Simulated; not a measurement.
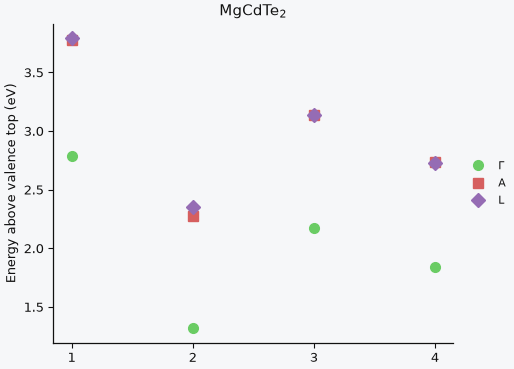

Lowest conduction level at each named k point, counted from the valence-band top at Γ, by several methods on one cell of MgCdTe2 (ordered alloy on wurtzite lattice), space group P3m1, 4 atoms in the cell, relaxed with r2SCAN; a = 4.607 Å, c = 7.519 Å (hexagonal axes). All runs are without spin-orbit coupling and carry no moments.

### Which column is which method? They are HSE06, r2SCAN, PBE and PBE0.

1 is PBE0; 2 is PBE; 3 is HSE06; 4 is r2SCAN.

| method | program | Γ (eV) | A (eV) | L (eV) |
| --- | --- | --- | --- | --- |
| PBE | unnamed code | 1.32 | 2.28 | 2.35 |
| r2SCAN | unnamed code | 1.84 | 2.74 | 2.73 |
| HSE06 | unnamed code | 2.17 | 3.14 | 3.14 |
| PBE0 | unnamed code | 2.79 | 3.78 | 3.79 |

### Does HSE06 shift these levels rigidly from PBE?

The shifts are +0.85 eV at Γ, +0.86 eV at A and +0.79 eV at L, and at points that aren't plotted +0.76 eV (M), +0.69 eV (K) and +0.85 eV (H): over the named points that both runs hold, a spread of 0.17 eV on a mean of 0.80 eV, so one shift describes them only roughly.

Settings. PBE: built-in PAW set, 6×6×4 k mesh, 420 eV cutoff, Fermi-Dirac smearing of 0.02 eV. r2SCAN: built-in PAW set, 6×6×4 k mesh, 500 eV cutoff, fixed occupations. HSE06: built-in PAW set, 6×6×2 k mesh, 420 eV cutoff, fixed occupations. PBE0: built-in PAW set, 6×6×2 k mesh, 420 eV cutoff, fixed occupations.

These are four of the 5 methods that were run on this cell. Spin-orbit coupling is left out, which matters for Te. The cell was built by a generator and needn't be a form met in nature. r2SCAN, HSE06 and PBE0: the PAW data sets were made with another functional. LDA, GGA and most meta-GGA functionals understate gaps. HSE06 and PBE0: the k mesh is thin for exact exchange.

Wall time of the runs with 4 atoms in the input: r2SCAN single point, 27 s; PBE band structure, 28 s; PBE0 single point, 5.3 min; HSE06 single point, 7.1 min. They ran on 2 threads of Intel Xeon at 2.5 GHz (Skylake/Cascade Lake). Launch command: `dft run input.yaml --threads 2 --pin off --max-ram 2211MiB --backend cpu --events-out ev --progress --plain --runs-dir out`. Each time covers all that its run computed. The hosts were shared, and the program was a development build.
